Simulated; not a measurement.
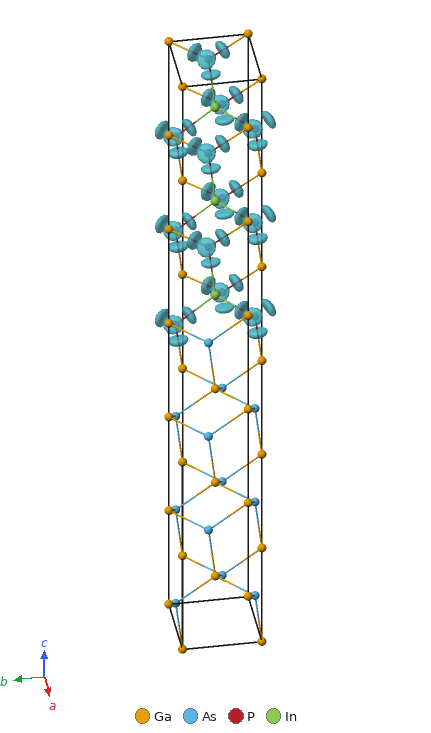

Figure 1: InGa₃As₂P₂ (interface cell). Isosurface of the ELF at 0.85 (cyan), seen at an oblique angle. Core shells and regions of very low density are left out. Sticks mark near contacts.

All numbers below come from DFT r2SCAN, scalar-relativistic, plane waves, PAW.

In a PAW calculation such maps are meaningful between the atoms, not at the nuclei.

```yaml
crystal:
  lattice:
    - [3.99727, 0.00000, 0.00000]
    - [0.00000, 3.99727, 0.00000]
    - [0.00000, 0.00000, 33.91800]
  atoms:
    - { symbol: Ga, position: [0.00000, 0.00000, 0.00051] }
    - { symbol: As, position: [0.50000, 0.00000, 0.04211] }
    - { symbol: Ga, position: [0.50000, 0.50000, 0.08363] }
    - { symbol: As, position: [0.00000, 0.50000, 0.12523] }
    - { symbol: Ga, position: [0.00000, 0.00000, 0.16682] }
    - { symbol: As, position: [0.50000, 0.00000, 0.20841] }
    - { symbol: Ga, position: [0.50000, 0.50000, 0.25000] }
    - { symbol: As, position: [0.00000, 0.50000, 0.29159] }
    - { symbol: Ga, position: [0.00000, 0.00000, 0.33318] }
    - { symbol: As, position: [0.50000, 0.00000, 0.37477] }
    - { symbol: Ga, position: [0.50000, 0.50000, 0.41637] }
    - { symbol: As, position: [0.00000, 0.50000, 0.45789] }
    - { symbol: Ga, position: [0.00000, 0.00000, 0.49949] }
    - { symbol: P, position: [0.50000, 0.00000, 0.53768] }
    - { symbol: In, position: [0.50000, 0.50000, 0.58305] }
    - { symbol: P, position: [0.00000, 0.50000, 0.62833] }
    - { symbol: Ga, position: [0.00000, 0.00000, 0.66653] }
    - { symbol: P, position: [0.50000, 0.00000, 0.70472] }
    - { symbol: In, position: [0.50000, 0.50000, 0.75000] }
    - { symbol: P, position: [0.00000, 0.50000, 0.79528] }
    - { symbol: Ga, position: [0.00000, 0.00000, 0.83347] }
    - { symbol: P, position: [0.50000, 0.00000, 0.87167] }
    - { symbol: In, position: [0.50000, 0.50000, 0.91695] }
    - { symbol: P, position: [0.00000, 0.50000, 0.96232] }
```

### Identify the bonds, lone pairs and shells in this picture.

At this value the surface marks out twelve lobes of the valence shell of P pointing towards Ga (polar bonds) and twelve lobes of the valence shell of P pointing towards In (polar bonds), counted in one cell of 24 atoms. Any copies at cell faces, edges or corners count once.

Values along some short contacts:
Ga–P (2.38 Å): the ELF peaks at about 0.90 in the valence shell of P, 0.9 Å from its nucleus, and is about 0.80 at the midpoint. Ga–As (2.44 Å): the ELF peaks at about 0.80 between the atoms: a covalent bond.

### Metal or insulator at this level of theory?

It is gapped, with a Kohn–Sham gap of 1.2 eV at the computed k-points, an upper bound to the gap of this method.

Cost: the r2SCAN single point behind this (24 atoms in its input) took 36 s of wall time on 4 threads of AMD EPYC 7R13 (Zen 3), with a peak memory of 3.3 GiB. The command was `dft run input.yaml --threads 4 --pin off --max-ram 11264MiB --backend cpu --events-out ev --progress --plain --runs-dir out`. The host was shared, and the program was a development build.
